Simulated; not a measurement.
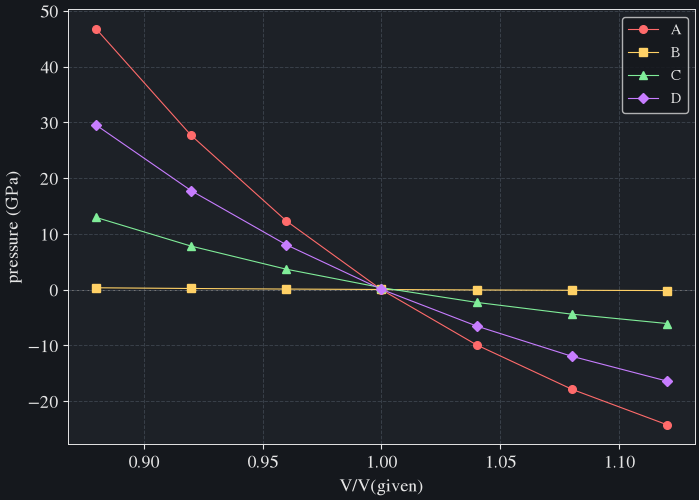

The picture above shows the pressure against V/V(given), with one curve for each element, for Cs, Mn, Se and V (all in space group Im-3m (No. 229)). The labels are replaced by letters.

Computed with an electronic-structure code: plane-wave DFT, scalar-relativistic PAW made under PBE with cores redone for the functional, no dispersion; the given relaxed cell is scaled uniformly, energy at zero smearing counts from the unscaled cell, pressure at the given Fermi-Dirac smearing is positive in compression. Level: PBE, no spin polarisation.

```tsv
setting	value
wave cutoff	420 eV
smearing width	0.1 eV
```

Question: Which letter stands for which compound?

Answer: A: Mn; B: Cs; C: Se; D: V.

Keep in mind: held non-magnetic: a magnetic state may lie lower (Mn).

Timing: 28 timed runs behind this (PBE equation of state) took 2.1 to 6.8 s of wall time each (median 3.7 s), on one thread (processor not recorded). The program was a development build.
